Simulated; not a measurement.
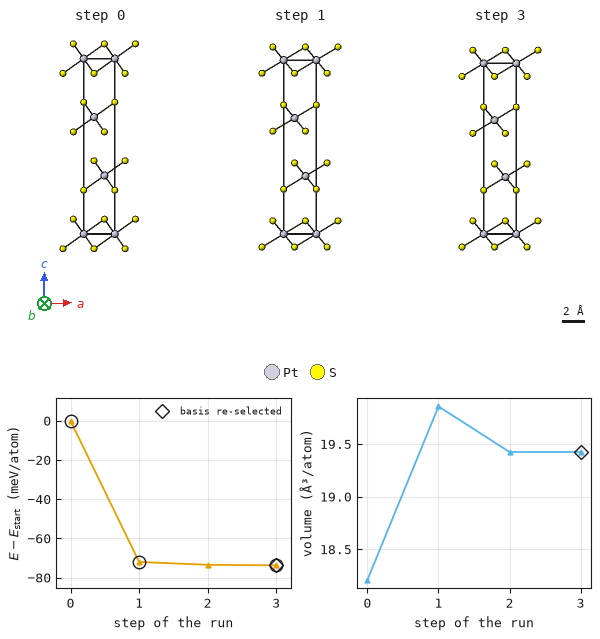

Frames of a relaxation of a crystal of PtS$_{2}$ (a generated structure, set up in R-3m) (coarse preliminary run), marked on the history of the run. A ball-and-stick model of the conventional cell (3 times the calculation's cell), seen along the b axis. Lengths and directions refer to the drawn axes.

Theory: DFT PBE+D3(BJ), scalar-relativistic, plane waves, PAW. Set-up: plane-wave cutoff 420 eV; k-point mesh 6 × 6 × 6; occupations gaussian; smearing width 0.1 eV; no spin polarisation; cell and atoms relaxed; force threshold 0.04 eV/Å; at most 70 steps.

Q: Describe the path.

A: The largest moves relative to the cell, 0.12 Å, are those of S atoms. Pt stays in place. The volume changes by +6.7 %, with a = b 3.384 → 3.543 Å (+4.7 %), c 16.527 → 16.083 Å (−2.7 %). Some distances before and after: Pt–S 2.400 → 2.390 Å. Bond angles that change, for instance: S–Pt–S 89.7° → 95.6°, S–Pt–S 90.3° → 84.4°, Pt–S–Pt 89.7° → 95.6°. The space group stays R-3m (No. 166). The energy falls by 73.7 meV per atom in 2 accepted moves (3 points after the start). Largest force component: 0.88 eV/Å at the start, 0.0035 eV/Å at the end. Pressure: 1.66 GPa at the start and −0.07 GPa at the end. The SCF was repeated once at an unchanged geometry on a basis and grid sized afresh for the cell, which shifted the energy by 0.3 meV per atom at most. The run took 5 s on 1 thread of Intel(R) Xeon(R) Platinum 8559C (Emerald Rapids) (shared host), peak memory 0.41 GiB. Energy changes below include the shifts from bases selected anew. From step 0 to 1: S atoms move most (0.14 Å), volume +9.0 %, energy −72.0 meV per atom. From step 1 to 3: S atoms move most (0.02 Å), volume −2.2 %, energy −1.7 meV per atom.
